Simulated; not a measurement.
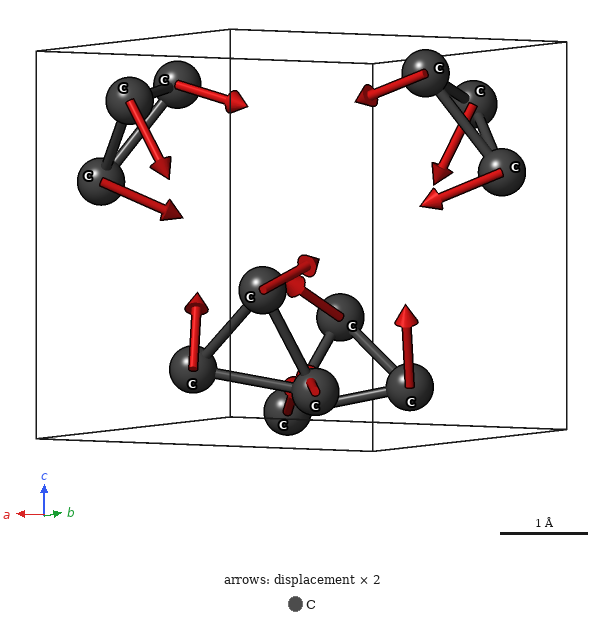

This is a relaxation of crystalline C (a generated structure, set up in P23) (coarse preliminary run). The starting structure is drawn; red arrows show the displacements (the part carried along by the change of the cell is left out), magnified 2 times.

A ball-and-stick model of the cell of the calculation, seen from a free direction.

All numbers below come from DFT PBE, scalar-relativistic, plane waves, PAW. (plane-wave cutoff 420 eV; k-point mesh 4 × 4 × 4; occupations gaussian; smearing width 0.1 eV; no spin polarisation; cell and atoms relaxed; force threshold 0.04 eV/Å; at most 70 steps)

Q: What happened in the run?

A: The largest moves relative to the cell, 0.54 Å, are those of C atoms. The drawn cell changes as follows: a = b = c 4.512 → 4.453 Å (−1.3 %); the volume changes by −3.9 %. Some distances before and after: C–C 1.506 → 2.459 Å, C–C 1.970 → 2.459 Å, C–C 1.659 → 1.475 Å, C–C 1.457 → 1.449 Å. Near contacts open: C–C (1.51 → 2.46 Å). Bond angles that change, for instance: C–C–C 141.4° → 150.0°, C–C–C 152.3° → 150.0°. The space group (tolerance 0.01 Å) goes from P23 (No. 195) to P4_232 (No. 208). The energy falls by 409 meV per atom in 8 accepted moves (10 points after the start). The largest force component goes from 2 to 0.0059 eV/Å. Pressure: 33.30 GPa at the start and −0.35 GPa at the end. The line search rejected the trial step at point 7 of the run, counted from 0. The SCF was repeated once at an unchanged geometry on a basis and grid sized afresh for the cell, which shifted the energy by 1.0 meV per atom at most. The run took 35 s on 1 thread of Intel(R) Xeon(R) Platinum 8259CL CPU @ 2.50GHz (Skylake/Cascade Lake), on a shared host, peak memory 0.38 GiB.
